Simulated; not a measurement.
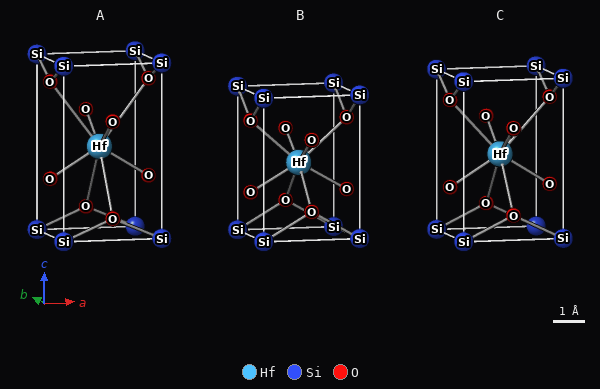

3 geometries from one relaxation of a crystal of HfSiO$_{4}$ (built on the tetragonal host type), in shuffled order. The picture is a ball-and-stick view of the cell of the calculation, seen slightly off an axis.

These are results of DFT, PBE, plane waves, PAW, not measurements. (plane-wave cutoff 420 eV; k-point mesh 8 × 8 × 6; occupations fermi dirac; smearing width 0.02 eV; no spin polarisation; cell and atoms relaxed; force threshold 0.005 eV/Å)

> Order the frames from highest to lowest energy.

B, C, A. They are steps 0, 3, 24, at +2.933 eV per cell of the calculation, +0.352 eV per cell of the calculation relative to the last. After 19 accepted moves (24 points after the start) the energy has fallen by 2.933 eV per cell of the calculation. Largest force component: 4.6 eV/Å at the start, 0.00073 eV/Å at the end. The pressure goes from 66.74 to 0.00 GPa. The SCF was repeated 5 times at an unchanged geometry on a basis and grid sized afresh for the cell, which shifted the energy by 0.204 eV per cell of the calculation at most. The largest moves relative to the cell, 0.43 Å, are those of O atoms. Hf and Si stay in place. The volume changes by +27.4 %, with a = b 3.248 → 3.316 Å (+2.1 %), c 4.720 → 5.769 Å (+22.2 %). Some distances before and after: Hf–O 2.163 → 2.738 Å, O–Si 2.163 → 2.501 Å, Hf–O 1.872 → 1.943 Å, O–Si 1.872 → 1.802 Å. Bond angles that change, for instance: Hf–O–Hf 97.3° → 74.5°, O–Si–O 120.3° → 133.9°, Si–O–Si 120.3° → 133.9°. The space group stays P-4m2 (No. 115).

Time and hardware: the PBE relaxation behind this (6 atoms in its input) took 68 s (wall time) on 4 threads of Arm Neoverse V1, with a peak memory of 0.42 GiB. The command was `dft run input.yaml --threads 4 --pin off --max-ram 6451MiB --backend cpu --events-out ev --progress --plain --runs-dir out`. The machine was shared, so the time is rough. The program was a development build.
